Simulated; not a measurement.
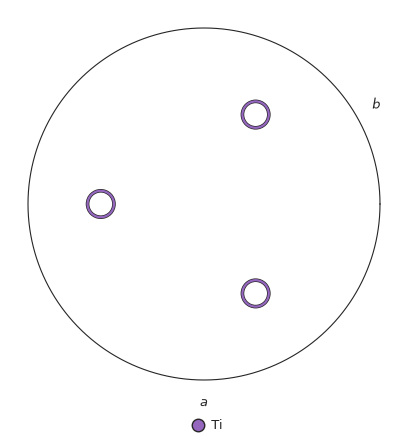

For TiO2, the end point of a relaxation with DFT, PBE, PAW with the program's default frozen-core files, scalar-relativistic; the starting structure was generated, so it need not be a known form of this composition: directions from one oxygen atom at (1/3, 2/3, 0.176) to its bonded neighbours, in stereographic projection down c (filled: above the plane of the page or in it, open: below). All values are computed from the atomic coordinates in the standard setting (tolerance 0.002 Å).

Neighbours are counted up to 2.53 Å for Ti.

```
Ti O
1.0
     2.98939    0.00000    0.00000
    -1.49469    2.58889    0.00000
     0.00000    0.00000    5.49315
Ti O
1 2
Direct
  0.00000 0.00000 0.00000
  0.33333 0.66667 0.17566
  0.66667 0.33333 0.82434
```

Question: How many neighbours are there, and at what angles?

Answer: 3: 3 Ti at 1.98 Å. Angles between bonds: 98° (3×).

Question: What is the site's symmetry in the crystal?

Answer: Point group 3m (C3v), order 6: one threefold axis, three mirror planes. In P-3m1, No. 164 this is Wyckoff position 2d.

Cost: the run behind this (3 atoms in its input) took 2.6 min of wall time on one thread of Intel Xeon Platinum 8259CL (Skylake/Cascade Lake), with a peak memory of 0.45 GiB. The host was shared, and the program was a development build.
